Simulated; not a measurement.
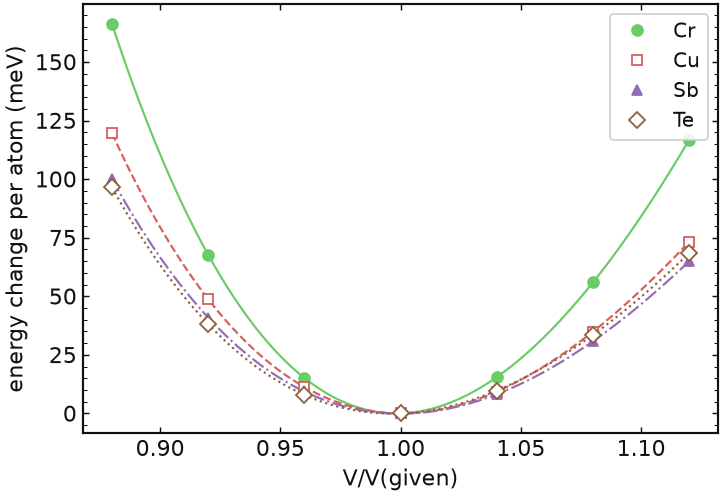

The picture above shows the energy change per atom against V/V(given), with one curve for each element, for Cr, Cu, Sb and Te (all in space group Fm-3m (No. 225)).

How it was computed, with an electronic-structure code: plane-wave DFT, scalar-relativistic PAW made under PBE with cores redone for the functional, no dispersion; the given relaxed cell is scaled uniformly, energy at zero smearing counts from the unscaled cell, pressure at the given Fermi-Dirac smearing is positive in compression. Level: LDA, no spin polarisation.

```tsv
setting	value
wave cutoff	420 eV
smearing width	0.1 eV
```

Settings that differ: Cr: k mesh 25×25×25; Cu: k mesh 25×25×25; Sb: k mesh 13×13×13; Te: k mesh 19×19×19; V(given) differs: Cr 11.14 Å³/atom, Cu 10.88 Å³/atom, Sb 25.71 Å³/atom, Te 26.44 Å³/atom.

Caveats: held non-magnetic: a magnetic state may lie lower (Cr).

Timing: 28 timed runs behind this took 0.72 to 2.9 s of wall time each (median 1.6 s), on 2 to 4 threads (processor not recorded). The program was a development build.
